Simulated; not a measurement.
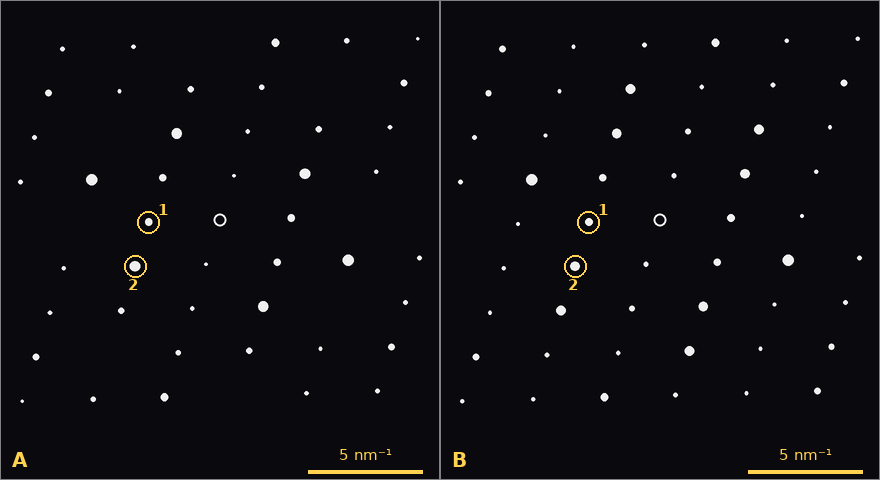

Kinematic electron diffraction patterns (200 kV, B = 0.5 Å², same scale) along [011] of the run's own cell, for the start and the end of one relaxation of BeTe with DFT, PAW plane waves, r2scan. k mesh 6×6×6. The start is a generated model structure, and the relaxation ends in the nearest stationary point of its symmetry, not necessarily the ground state. Spot 1 is -1 0 0 and spot 2 is -1 -1 1 in both.

Start structure:

```yaml
crystal:
  lattice:
    - [0.00000, 3.36332, 0.00000]
    - [6.18580, -1.68166, 0.00000]
    - [-0.23269, 1.68166, -7.59501]
  atoms:
    - { symbol: Be, position: [0.65374, 0.12497, 0.81749] }
    - { symbol: Be, position: [0.34626, 0.87503, 0.18251] }
    - { symbol: Te, position: [0.92917, 0.69017, 0.83183] }
    - { symbol: Te, position: [0.07083, 0.30983, 0.16817] }
    - { symbol: Be, position: [0.11073, 0.77307, 0.55161] }
    - { symbol: Be, position: [0.88927, 0.22693, 0.44839] }
    - { symbol: Te, position: [0.30659, 0.42726, 0.81408] }
    - { symbol: Te, position: [0.69341, 0.57274, 0.18592] }
```

Which pattern belongs to the start structure, and which to the relaxed one?

Answer. B is the start: its cell gives d(1) = 3.179 Å, d(2) = 2.336 Å and an angle of 27.0°. The spot positions hardly differ, so the intensities decide: those computed from the start structure match B, and A is the relaxed structure.

Name reflections whose intensity changes strongly on relaxation.

Answer. 1 -4 4 fades out of sight; 1 -3 3 goes from 58 to 10 % of the strongest spot.

What did the relaxation do to the structure and the energy?

Answer. The cell was held fixed; with the mean shift removed, the atoms moved by up to 1.41 Å relative to the cell; the space group stayed C2/m (No. 12); the free energy fell by 2300 meV an atom.

Time and hardware: the run behind this (8 atoms in its input) took 7.8 min of wall time on 2 threads of Arm Neoverse V1. Launch command: `dft run input.yaml --threads 2 --pin off --max-ram 3584MiB --backend cpu --events-out ev --progress --plain --runs-dir out`. The host was shared, and the program was a development build.
